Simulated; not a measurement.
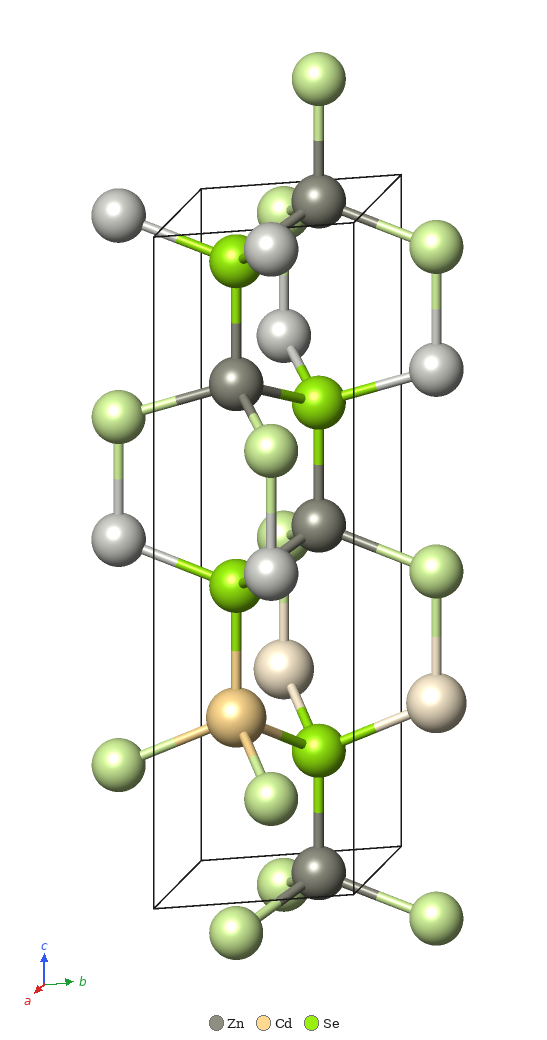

An orthographic ball-and-stick view of the structure, slightly off an axis. The wireframe shows the conventional unit cell. Every bond is drawn to its end, so some atoms lie outside the box, in fainter colours. Cell: a = 4.12 Å, b = 4.12 Å, c = 13.62 Å, α = 90.00°, β = 90.00°, γ = 120.00°.

Its origin is a structure type filled with these elements by a generator (whether the compound takes this form wasn't checked). Earlier steps of the study may have refined or changed the cell and positions. It was the input of a calculation with the program.

Characterise what is shown.

It has the composition Zn3CdSe4. It belongs to space group P3m1 (No. 156) and has a primitive hexagonal lattice. In the cell are 3 Zn, 1 Cd, 4 Se, which makes 1 formula unit. About every Zn there are four Se in a tetrahedral arrangement at about 2.5 Å. Each Cd has four Se in a distorted tetrahedral arrangement at about 2.6 Å. With the cut-offs used for the sticks, the coordination is Se 4. The bonds build a three-dimensional framework.

Calculation details: DFT PBE, scalar-relativistic, plane waves, PAW; a plane-wave cutoff of 420 eV, a 12×12×2 mesh of k-points, Gaussian smearing of 0.02 eV, no spin polarisation.

Is it conducting or gapped at this level?

A semiconductor at this level, with a gap of 0.78 eV, direct.

What net charge does each kind of atom have (Bader)?

Zn +0.75 e; Cd +0.71 e; Se -0.74 e.

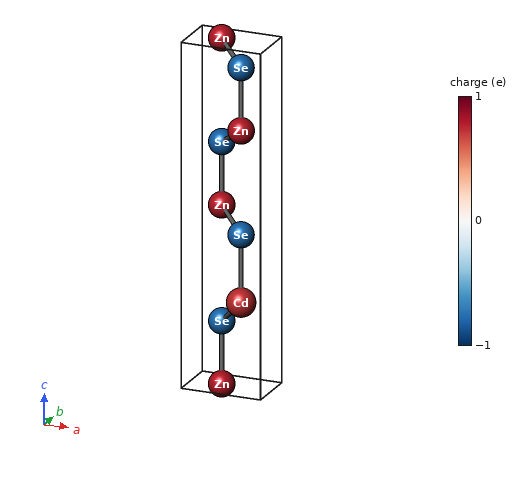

The atoms coloured by those charges. The run's cell of 8 atoms is drawn.

Does this geometry sit at a stationary point of the energy?

Yes. All forces vanish to within 0.01 eV/Å. The pressure is 0.0 GPa, close to zero.

The PBE single point behind this (8 atoms in its input) took 5.6 min of wall time on one thread of Arm Neoverse V2, with a peak memory of 1.3 GiB. The command was `dft run input.yaml --threads 1 --pin off --max-ram 2560MiB --backend cpu --events-out ev --progress --plain --runs-dir out`. The host was shared, so the time is rough. The program was a development build.
